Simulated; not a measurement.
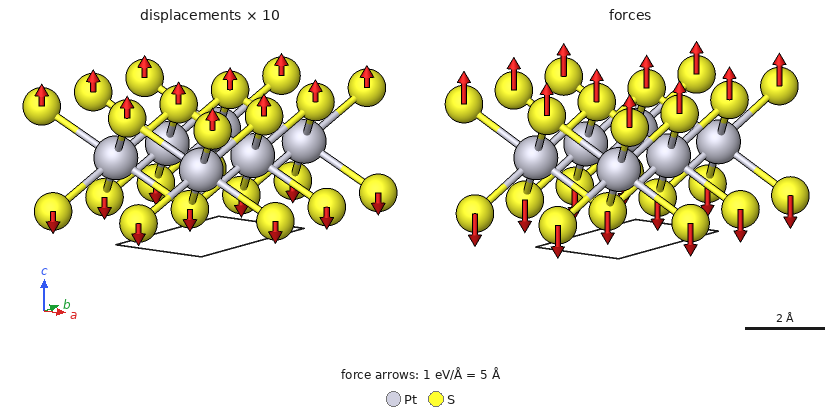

Left: a slab of composition PtS2 at its r2SCAN-relaxed geometry, with red arrows for the displacements applied to it (without the part that the change of the cell carries along). Right: the displaced structure with the computed forces. Style: ball-and-stick. Shown: the 1 × 2 repeat of the cell, outlined in the plane, without the vacuum, slightly off an axis.

All numbers below come from DFT, PBE, plane waves, PAW. Set-up: plane-wave cutoff 420 eV; k-point mesh 12 × 12 × 1; occupations fermi dirac; smearing width 0.02 eV; no spin polarisation.

Describe the distortion and the response.

Answer. The cell is strained by 0.0 % along the normal (+c) and −3.0 % across it (volume −5.9 %). The atoms were relaxed with r2SCAN under that strain, and this is a single point on that geometry. Near-neighbour distances before and after: Pt–S 2.389 → 2.369 Å. The space group stays P-3m1 (No. 164). The energy rises by 40.1 meV per atom. The largest forces, 0.17 eV/Å, act on 2 S atoms of the calculation's cell. The forces point along the displacements, not back (cosine 1.00).

Time and hardware: of two timed runs behind this (PBE single point; inputs of 3 atoms), the shorter took 3.5 s of wall time and the longer 4.2 s, on 2 threads of AMD EPYC 7R13 (Zen 3). The hosts were shared, so the times are rough. The program was a development build.
